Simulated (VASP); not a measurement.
## Molecular dynamics of SiC (part 1 of 5)

System: SiC (disordered cell, 16 atoms in the cell).
Method: Kohn-Sham DFT of a periodic cell, PBE, VASP PAW PBE potentials, recommended, no spin polarisation (VASP 6.6.1).

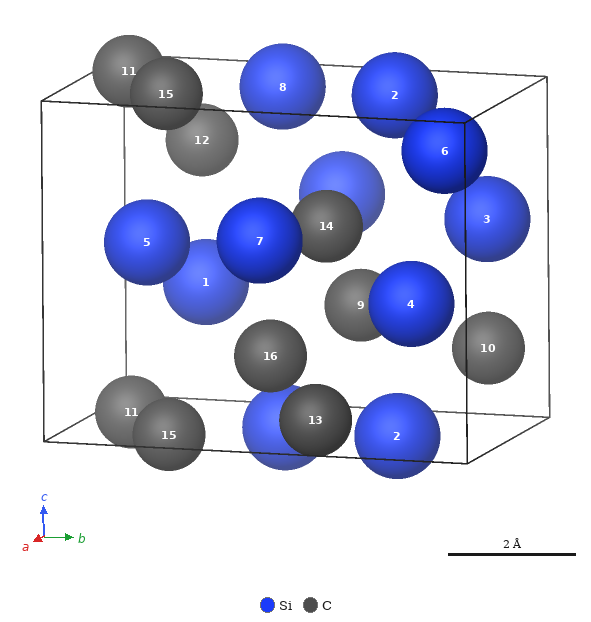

Figure 1. The starting structure (spheres-only view of the cell of the calculation, seen slightly off an axis; atoms are numbered from 1 in the order of the input). An atom can appear more than once, as a periodic image.

## Results in brief

- outcome: finished
- mean temperature over the second half: 4153 K
- trajectory: 40 frames kept
- electrons treated: 64
- potential energy (free energy of the electrons) (last step): −88.1697 eV
- pressure (without the kinetic term) (last step): 0.22 GPa
- final volume (last step): 215.95 Å³
- largest force (length of the vector) (last step): 9.712 eV/Å
- hardware: 1 thread of Intel Xeon (Sapphire Rapids), 360 GiB of memory available, shared host
- wall time: 27 min
- peak memory: 0.42 GiB

## INCAR
```
ALGO = Fast
ANDERSEN_PROB = 0.0
EDIFF = 1E-5
ENCUT = 520
GGA = PE
IBRION = 0
ISIF = 2
ISMEAR = 0
ISYM = 0
LASPH = True
LCHARG = True
LREAL = Auto
LWAVE = False
MDALGO = 1
NBANDS = 46
NELM = 100
NELMIN = 4
NSW = 40
POTIM = 1.0
PREC = Accurate
RANDOM_SEED = 367167 0 0
SIGMA = 0.1
TEBEG = 900.0
TEEND = 900.0
```

## KPOINTS
```
k-points
0
Gamma
  3 2 3
```

## POSCAR
```
SiC
1.0
    5.5030100000      0.6238840000      0.4399500000
    0.0570240000      7.1005070000     -0.7557740000
   -0.3224200000      0.5884510000      5.4389490000
Si C
8 8
Direct
    0.2790700000      0.2448930000      0.3862980000
    0.5252800000      0.7425920000      0.0001780000
    0.3271560000      0.9204100000      0.6211820000
    0.8117120000      0.8340520000      0.4327930000
    0.7200430000      0.1924890000      0.5592930000
    0.8967670000      0.9319220000      0.9000220000
    0.9990060000      0.5131930000      0.6232080000
    0.3051920000      0.4347830000      0.9758650000
    0.2980000000      0.6143040000      0.3448370000
    0.1786130000      0.8916630000      0.2205820000
    0.3648590000      0.0832490000      0.0061260000
    0.0864800000      0.2006210000      0.7742570000
    0.9331310000      0.6293990000      0.0945650000
    0.5705370000      0.5877040000      0.6118330000
    0.6773910000      0.2325300000      0.9922510000
    0.6502950000      0.4686980000      0.2345630000
```

Launched with:
```bash
cat potpaw_PBE.64/Si/POTCAR potpaw_PBE.64/C/POTCAR > POTCAR
mpirun -np 1 vasp_std > vasp.out
```

## OSZICAR
```
N       E                     dE             d eps       ncg     rms          rms(c)
DAV:   1     0.160610902675E+03    0.16061E+03   -0.26994E+04   920   0.121E+03
DAV:   2    -0.636834560107E+02   -0.22429E+03   -0.20846E+03  1084   0.192E+02
DAV:   3    -0.834725743536E+02   -0.19789E+02   -0.18680E+02  1232   0.470E+01
DAV:   4    -0.842512336242E+02   -0.77866E+00   -0.76104E+00  1240   0.955E+00
DAV:   5    -0.842760208197E+02   -0.24787E-01   -0.24690E-01  1258   0.170E+00    0.884E+00
RMM:   6    -0.825940246681E+02    0.16820E+01   -0.64528E+00   937   0.606E+00    0.452E+00
RMM:   7    -0.825469560472E+02    0.47069E-01   -0.11332E+00   962   0.336E+00    0.259E+00
RMM:   8    -0.825297929528E+02    0.17163E-01   -0.27405E-01   960   0.160E+00    0.118E+00
RMM:   9    -0.825197926338E+02    0.10000E-01   -0.65815E-02   934   0.894E-01    0.294E-01
RMM:  10    -0.825207215146E+02   -0.92888E-03   -0.27367E-02  1074   0.493E-01    0.226E-01
RMM:  11    -0.825209720719E+02   -0.25056E-03   -0.52960E-03  1074   0.229E-01    0.153E-01
RMM:  12    -0.825209723597E+02   -0.28787E-06   -0.11497E-03   935   0.115E-01    0.365E-02
RMM:  13    -0.825209604297E+02    0.11930E-04   -0.31979E-04   993   0.632E-02    0.219E-02
RMM:  14    -0.825209633283E+02   -0.28986E-05   -0.10373E-04   951   0.310E-02    0.125E-02
RMM:  15    -0.825209644663E+02   -0.11381E-05   -0.10445E-05   596   0.123E-02
      1 T=   898. E= -.80779823E+02 F= -.82520964E+02 E0= -.82506683E+02  EK= 0.17411E+01 SP= 0.00E+00 SK= 0.00E+00
       N       E                     dE             d eps       ncg     rms          rms(c)
DAV:   1    -0.825186872473E+02    0.22761E-02   -0.18461E+00  1040   0.644E+00    0.227E-01
RMM:   2    -0.825220601833E+02   -0.33729E-02   -0.36973E-02   920   0.791E-01    0.829E-02
RMM:   3    -0.825229426660E+02   -0.88248E-03   -0.77621E-03  1015   0.324E-01    0.596E-02
RMM:   4    -0.825230145096E+02   -0.71844E-04   -0.11652E-03  1073   0.127E-01    0.388E-02
RMM:   5    -0.825230084559E+02    0.60537E-05   -0.19965E-04   948   0.579E-02    0.946E-03
RMM:   6    -0.825230156717E+02   -0.72158E-05   -0.73366E-05   846   0.299E-02
      2 T=   899. E= -.80779816E+02 F= -.82523016E+02 E0= -.82508268E+02  EK= 0.17432E+01 SP= 0.00E+00 SK= 0.00E+00
       N       E                     dE             d eps       ncg     rms          rms(c)
DAV:   1    -0.825387423874E+02   -0.15734E-01   -0.17241E-02  1320   0.124E+00    0.796E-02
RMM:   2    -0.825394870913E+02   -0.74470E-03   -0.77019E-03   920   0.419E-01    0.197E-02
RMM:   3    -0.825395764859E+02   -0.89395E-04   -0.89958E-04   967   0.134E-01    0.219E-02
RMM:   4    -0.825395965682E+02   -0.20082E-04   -0.22114E-04  1087   0.531E-02    0.205E-02
RMM:   5    -0.825395979890E+02   -0.14209E-05   -0.24840E-05   648   0.194E-02
      3 T=   908. E= -.80779897E+02 F= -.82539598E+02 E0= -.82524237E+02  EK= 0.17597E+01 SP= 0.00E+00 SK= 0.00E+00
       N       E                     dE             d eps       ncg     rms          rms(c)
DAV:   1    -0.825710440002E+02   -0.31447E-01   -0.62610E-03  1818   0.103E+00    0.234E-02
RMM:   2    -0.825711483291E+02   -0.10433E-03   -0.10920E-03   921   0.142E-01    0.140E-02
RMM:   3    -0.825711728005E+02   -0.24471E-04   -0.23395E-04  1005   0.532E-02    0.956E-03
RMM:   4    -0.825711763535E+02   -0.35531E-05   -0.35043E-05   685   0.217E-02
      4 T=   924. E= -.80779882E+02 F= -.82571176E+02 E0= -.82555033E+02  EK= 0.17913E+01 SP= 0.00E+00 SK= 0.00E+00
       N       E                     dE             d eps       ncg     rms          rms(c)
DAV:   1    -0.826186179928E+02   -0.47445E-01   -0.53063E-03  1840   0.105E+00    0.263E-02
RMM:   2    -0.826186920629E+02   -0.74070E-04   -0.78262E-04   920   0.125E-01    0.124E-02
RMM:   3    -0.826187115983E+02   -0.19535E-04   -0.19108E-04  1004   0.466E-02    0.755E-03
RMM:   4    -0.826187144415E+02   -0.28432E-05   -0.26951E-05   669   0.192E-02
      5 T=   948. E= -.80779812E+02 F= -.82618714E+02 E0= -.82601586E+02  EK= 0.18389E+01 SP= 0.00E+00 SK= 0.00E+00
       N       E                     dE             d eps       ncg     rms          rms(c)
DAV:   1    -0.826834425557E+02   -0.64731E-01   -0.60499E-03  1828   0.109E+00    0.137E-02
RMM:   2    -0.826835211460E+02   -0.78590E-04   -0.79749E-04   920   0.127E-01    0.491E-03
RMM:   3    -0.826835382786E+02   -0.17133E-04   -0.16305E-04   966   0.446E-02    0.571E-03
RMM:   4    -0.826835406833E+02   -0.24047E-05   -0.22844E-05   637   0.182E-02
      6 T=   982. E= -.80779729E+02 F= -.82683541E+02 E0= -.82665205E+02  EK= 0.19038E+01 SP= 0.00E+00 SK= 0.00E+00
       N       E                     dE             d eps       ncg     rms          rms(c)
DAV:   1    -0.827672860877E+02   -0.83748E-01   -0.66711E-03  1828   0.114E+00    0.107E-02
RMM:   2    -0.827673629645E+02   -0.76877E-04   -0.77443E-04   920   0.132E-01    0.948E-03
RMM:   3    -0.827673795147E+02   -0.16550E-04   -0.15799E-04   976   0.454E-02    0.104E-02
RMM:   4    -0.827673818503E+02   -0.23356E-05   -0.22062E-05   635   0.182E-02
      7 T=  1025. E= -.80779662E+02 F= -.82767382E+02 E0= -.82747633E+02  EK= 0.19877E+01 SP= 0.00E+00 SK= 0.00E+00
       N       E                     dE             d eps       ncg     rms          rms(c)
DAV:   1    -0.828718600097E+02   -0.10448E+00   -0.75398E-03  1812   0.120E+00    0.159E-02
RMM:   2    -0.828719548986E+02   -0.94889E-04   -0.95967E-04   920   0.141E-01    0.773E-03
RMM:   3    -0.828719765876E+02   -0.21689E-04   -0.20875E-04  1009   0.488E-02    0.842E-03
RMM:   4    -0.828719799096E+02   -0.33220E-05   -0.31236E-05   661   0.203E-02
      8 T=  1079. E= -.80779479E+02 F= -.82871980E+02 E0= -.82850682E+02  EK= 0.20925E+01 SP= 0.00E+00 SK= 0.00E+00
       N       E                     dE             d eps       ncg     rms          rms(c)
DAV:   1    -0.829997591554E+02   -0.12778E+00   -0.92879E-03  1828   0.127E+00    0.213E-02
RMM:   2    -0.829998677741E+02   -0.10862E-03   -0.10997E-03   920   0.158E-01    0.680E-03
RMM:   3    -0.829998907928E+02   -0.23019E-04   -0.22120E-04  1016   0.530E-02    0.804E-03
RMM:   4    -0.829998943650E+02   -0.35721E-05   -0.34139E-05   687   0.221E-02
      9 T=  1145. E= -.80779329E+02 F= -.82999894E+02 E0= -.82977042E+02  EK= 0.22206E+01 SP= 0.00E+00 SK= 0.00E+00
       N       E                     dE             d eps       ncg     rms          rms(c)
DAV:   1    -0.831539423072E+02   -0.15405E+00   -0.10908E-02  1840   0.134E+00    0.228E-02
RMM:   2    -0.831540693267E+02   -0.12702E-03   -0.12860E-03   921   0.176E-01    0.918E-03
RMM:   3    -0.831540956187E+02   -0.26292E-04   -0.25637E-04  1025   0.577E-02    0.110E-02
RMM:   4    -0.831540998186E+02   -0.41999E-05   -0.40578E-05   719   0.238E-02
     10 T=  1225. E= -.80779197E+02 F= -.83154100E+02 E0= -.83129882E+02  EK= 0.23749E+01 SP= 0.00E+00 SK= 0.00E+00
       N       E                     dE             d eps       ncg     rms          rms(c)
DAV:   1    -0.833373134764E+02   -0.18322E+00   -0.12961E-02  1824   0.144E+00    0.226E-02
RMM:   2    -0.833374764183E+02   -0.16294E-03   -0.16521E-03   921   0.198E-01    0.139E-02
RMM:   3    -0.833375097884E+02   -0.33370E-04   -0.32560E-04  1032   0.640E-02    0.157E-02
RMM:   4    -0.833375161489E+02   -0.63605E-05   -0.60963E-05   758   0.267E-02
     11 T=  1320. E= -.80778942E+02 F= -.83337516E+02 E0= -.83312339E+02  EK= 0.25586E+01 SP= 0.00E+00 SK= 0.00E+00
       N       E                     dE             d eps       ncg     rms          rms(c)
DAV:   1    -0.835532018399E+02   -0.21569E+00   -0.15610E-02  1818   0.154E+00    0.262E-02
RMM:   2    -0.835534095323E+02   -0.20769E-03   -0.21142E-03   920   0.228E-01    0.185E-02
RMM:   3    -0.835534505006E+02   -0.40968E-04   -0.40635E-04  1024   0.722E-02    0.201E-02
RMM:   4    -0.835534581290E+02   -0.76284E-05   -0.73559E-05   816   0.300E-02
     12 T=  1431. E= -.80778675E+02 F= -.83553458E+02 E0= -.83527922E+02  EK= 0.27748E+01 SP= 0.00E+00 SK= 0.00E+00
       N       E                     dE             d eps       ncg     rms          rms(c)
DAV:   1    -0.838047635693E+02   -0.25131E+00   -0.17671E-02  1816   0.166E+00    0.398E-02
RMM:   2    -0.838050157413E+02   -0.25217E-03   -0.25625E-03   920   0.261E-01    0.175E-02
RMM:   3    -0.838050627626E+02   -0.47021E-04   -0.46800E-04  1021   0.795E-02    0.184E-02
RMM:   4    -0.838050711788E+02   -0.84162E-05   -0.82691E-05   854   0.326E-02
     13 T=  1561. E= -.80778381E+02 F= -.83805071E+02 E0= -.83779894E+02  EK= 0.30267E+01 SP= 0.00E+00 SK= 0.00E+00
       N       E                     dE             d eps       ncg     rms          rms(c)
DAV:   1    -0.840951165996E+02   -0.29005E+00   -0.20168E-02  1800   0.180E+00    0.538E-02
RMM:   2    -0.840954411020E+02   -0.32450E-03   -0.32968E-03   922   0.298E-01    0.152E-02
RMM:   3    -0.840954977169E+02   -0.56615E-04   -0.54675E-04  1018   0.888E-02    0.172E-02
RMM:   4    -0.840955095018E+02   -0.11785E-04   -0.11458E-04   904   0.367E-02    0.178E-02
RMM:   5    -0.840955107266E+02   -0.12248E-05   -0.11172E-05   603   0.129E-02
     14 T=  1711. E= -.80778193E+02 F= -.84095511E+02 E0= -.84071380E+02  EK= 0.33173E+01 SP= 0.00E+00 SK= 0.00E+00
       N       E                     dE             d eps       ncg     rms          rms(c)
DAV:   1    -0.844271068074E+02   -0.33160E+00   -0.21611E-02  1808   0.195E+00    0.923E-02
RMM:   2    -0.844274739550E+02   -0.36715E-03   -0.37189E-03   920   0.332E-01    0.170E-02
RMM:   3    -0.844275231215E+02   -0.49167E-04   -0.47169E-04   980   0.914E-02    0.756E-03
RMM:   4    -0.844275343638E+02   -0.11242E-04   -0.11078E-04   938   0.380E-02    0.921E-03
RMM:   5    -0.844275358071E+02   -0.14433E-05   -0.14080E-05   616   0.139E-02
     15 T=  1882. E= -.80778000E+02 F= -.84427536E+02 E0= -.84404791E+02  EK= 0.36495E+01 SP= 0.00E+00 SK= 0.00E+00
       N       E                     dE             d eps       ncg     rms          rms(c)
DAV:   1    -0.848028251624E+02   -0.37529E+00   -0.21766E-02  1784   0.212E+00    0.574E-02
RMM:   2    -0.848032836893E+02   -0.45853E-03   -0.46324E-03   920   0.379E-01    0.273E-02
RMM:   3    -0.848033407982E+02   -0.57109E-04   -0.54929E-04   987   0.973E-02    0.312E-02
RMM:   4    -0.848033536820E+02   -0.12884E-04   -0.12620E-04   961   0.400E-02    0.317E-02
RMM:   5    -0.848033551549E+02   -0.14729E-05   -0.13130E-05   615   0.142E-02
     16 T=  2076. E= -.80777926E+02 F= -.84803355E+02 E0= -.84781768E+02  EK= 0.40254E+01 SP= 0.00E+00 SK= 0.00E+00
       N       E                     dE             d eps       ncg     rms          rms(c)
DAV:   1    -0.852247281224E+02   -0.42137E+00   -0.22002E-02  1800   0.231E+00    0.130E-01
RMM:   2    -0.852252928492E+02   -0.56473E-03   -0.57500E-03   920   0.435E-01    0.272E-02
RMM:   3    -0.852253506591E+02   -0.57810E-04   -0.57029E-04   967   0.106E-01    0.156E-02
RMM:   4    -0.852253665848E+02   -0.15926E-04   -0.15679E-04  1003   0.447E-02    0.147E-02
RMM:   5    -0.852253681274E+02   -0.15426E-05   -0.15520E-05   621   0.157E-02
     17 T=  2294. E= -.80777934E+02 F= -.85225368E+02 E0= -.85204586E+02  EK= 0.44474E+01 SP= 0.00E+00 SK= 0.00E+00
       N       E                     dE             d eps       ncg     rms          rms(c)
DAV:   1    -0.856952753552E+02   -0.46991E+00   -0.21349E-02  1752   0.251E+00    0.886E-02
RMM:   2    -0.856959839606E+02   -0.70861E-03   -0.72526E-03   920   0.499E-01    0.384E-02
RMM:   3    -0.856960496556E+02   -0.65695E-04   -0.65108E-04   968   0.116E-01    0.409E-02
RMM:   4    -0.856960674239E+02   -0.17768E-04   -0.17652E-04  1032   0.489E-02    0.416E-02
RMM:   5    -0.856960692802E+02   -0.18563E-05   -0.19023E-05   629   0.179E-02
     18 T=  2537. E= -.80777644E+02 F= -.85696069E+02 E0= -.85676192E+02  EK= 0.49184E+01 SP= 0.00E+00 SK= 0.00E+00
       N       E                     dE             d eps       ncg     rms          rms(c)
DAV:   1    -0.862166372953E+02   -0.52057E+00   -0.22522E-02  1722   0.274E+00    0.163E-01
RMM:   2    -0.862176007508E+02   -0.96346E-03   -0.98983E-03   920   0.591E-01    0.348E-02
RMM:   3    -0.862176814561E+02   -0.80705E-04   -0.82839E-04   956   0.133E-01    0.303E-02
RMM:   4    -0.862177056100E+02   -0.24154E-04   -0.24263E-04  1066   0.571E-02    0.274E-02
RMM:   5    -0.862177083053E+02   -0.26953E-05   -0.28682E-05   659   0.216E-02
     19 T=  2806. E= -.80777556E+02 F= -.86217708E+02 E0= -.86199383E+02  EK= 0.54402E+01 SP= 0.00E+00 SK= 0.00E+00
       N       E                     dE             d eps       ncg     rms          rms(c)
DAV:   1    -0.867874791759E+02   -0.56977E+00   -0.25762E-02  1712   0.299E+00    0.160E-01
RMM:   2    -0.867887912247E+02   -0.13120E-02   -0.13422E-02   920   0.690E-01    0.471E-02
RMM:   3    -0.867889012916E+02   -0.11007E-03   -0.11108E-03   970   0.152E-01    0.486E-02
RMM:   4    -0.867889309769E+02   -0.29685E-04   -0.30120E-04  1080   0.651E-02    0.466E-02
RMM:   5    -0.867889343683E+02   -0.33914E-05   -0.35697E-05   676   0.239E-02
     20 T=  3100. E= -.80778620E+02 F= -.86788934E+02 E0= -.86772860E+02  EK= 0.60103E+01 SP= 0.00E+00 SK= 0.00E+00
       N       E                     dE             d eps       ncg     rms          rms(c)
DAV:   1    -0.873954176032E+02   -0.60649E+00   -0.30631E-02  1652   0.326E+00    0.230E-01
RMM:   2    -0.873972400908E+02   -0.18225E-02   -0.18725E-02   920   0.815E-01    0.517E-02
RMM:   3    -0.873973989878E+02   -0.15890E-03   -0.15998E-03   968   0.180E-01    0.506E-02
RMM:   4    -0.873974422008E+02   -0.43213E-04   -0.44129E-04  1084   0.780E-02    0.409E-02
RMM:   5    -0.873974477224E+02   -0.55215E-05   -0.54031E-05   749   0.290E-02
     21 T=  3413. E= -.80780763E+02 F= -.87397448E+02 E0= -.87383741E+02  EK= 0.66167E+01 SP= 0.00E+00 SK= 0.00E+00
       N       E                     dE             d eps       ncg     rms          rms(c)
DAV:   1    -0.880082459419E+02   -0.61080E+00   -0.38050E-02  1632   0.354E+00    0.258E-01
RMM:   2    -0.880108305971E+02   -0.25847E-02   -0.26412E-02   920   0.952E-01    0.737E-02
RMM:   3    -0.880110870795E+02   -0.25648E-03   -0.25354E-03   977   0.219E-01    0.751E-02
RMM:   4    -0.880111477773E+02   -0.60698E-04   -0.61525E-04  1087   0.937E-02    0.702E-02
RMM:   5    -0.880111557118E+02   -0.79346E-05   -0.79108E-05   839   0.347E-02
     22 T=  3726. E= -.80786168E+02 F= -.88011156E+02 E0= -.87999698E+02  EK= 0.72250E+01 SP= 0.00E+00 SK= 0.00E+00
       N       E                     dE             d eps       ncg     rms          rms(c)
DAV:   1    -0.885513291685E+02   -0.54018E+00   -0.50696E-02  1564   0.380E+00    0.344E-01
RMM:   2    -0.885548361834E+02   -0.35070E-02   -0.36053E-02   920   0.110E+00    0.778E-02
RMM:   3    -0.885552106916E+02   -0.37451E-03   -0.37154E-03   973   0.266E-01    0.796E-02
RMM:   4    -0.885553002645E+02   -0.89573E-04   -0.91201E-04  1073   0.115E-01    0.746E-02
RMM:   5    -0.885553137883E+02   -0.13524E-04   -0.12856E-04   941   0.445E-02    0.364E-02
RMM:   6    -0.885553169395E+02   -0.31512E-05   -0.24338E-05   646   0.197E-02
     23 T=  4002. E= -.80796289E+02 F= -.88555317E+02 E0= -.88545816E+02  EK= 0.77590E+01 SP= 0.00E+00 SK= 0.00E+00
       N       E                     dE             d eps       ncg     rms          rms(c)
DAV:   1    -0.888902425468E+02   -0.33493E+00   -0.57782E-02  1508   0.401E+00    0.419E-01
RMM:   2    -0.888949956460E+02   -0.47531E-02   -0.48386E-02   920   0.122E+00    0.678E-02
RMM:   3    -0.888955827838E+02   -0.58714E-03   -0.57808E-03   974   0.320E-01    0.754E-02
```
